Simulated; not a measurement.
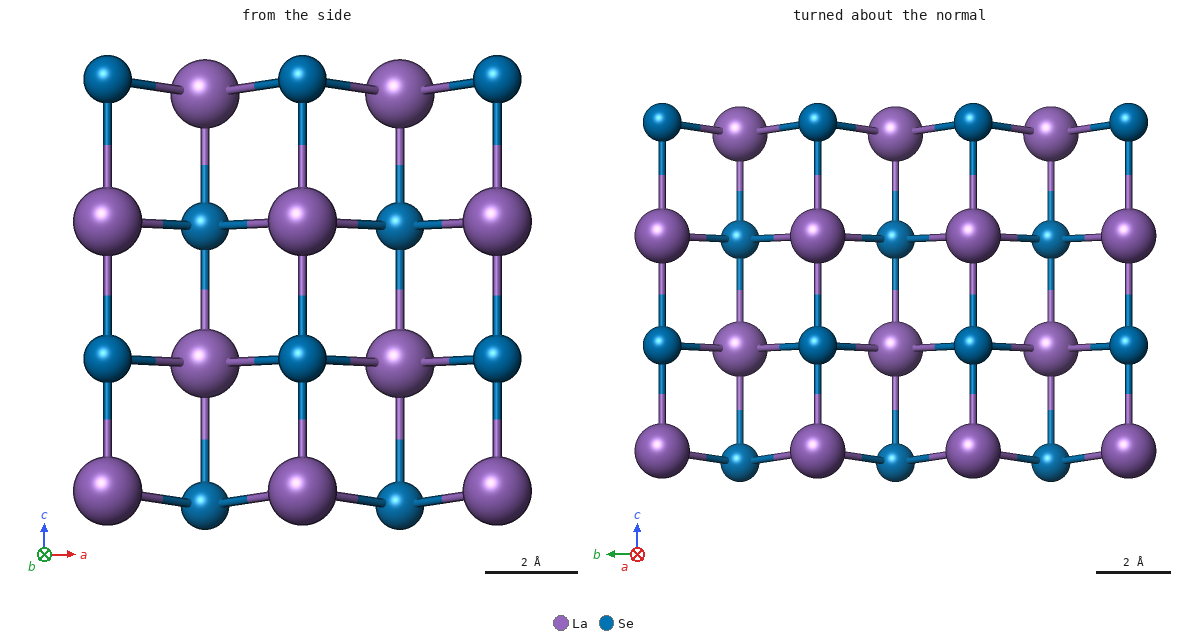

A ball-and-stick picture of a periodic slab, seen from the side and turned about the normal. The surface normal points up in side views; the vacuum is left out. 2×3 cells are drawn in the plane, with atoms at the edges repeated.

The cell holds 4 La, 4 Se. The slab was cut from bulk LaSe (Fm-3m).

**How far does the slab extend along the normal?**

About 9 Å from the lowest to the highest atom.

**State the number of planes and their content from above.**

Four planes: LaSe / LaSe / LaSe / LaSe.

**Along which plane was the crystal cut?**

(1 0 0).

Level of theory and settings: DFT PBEsol, scalar-relativistic, plane waves, PAW, plane waves to 420 eV, an 8×8×1 grid in reciprocal space, Gaussian smearing of 0.1 eV, no spin polarisation.

**State the work functions.**

2.49 eV on both faces.

The structure comes from a structure type filled with these elements by a generator (whether the compound takes this form wasn't checked); a slab was cut from it. The atoms were relaxed in a fixed cell with DFT PBEsol, scalar-relativistic, plane waves, PAW.

The PBEsol relaxation behind this (8 atoms in its input) took 2.5 min of wall time on 2 threads of Arm Neoverse V2, with a peak memory of 0.82 GiB. Command: `dft run input.yaml --threads 2 --pin off --max-ram 5632MiB --backend cpu --events-out ev --progress --plain --runs-dir out`. The host was shared with other jobs. The program was a development build.
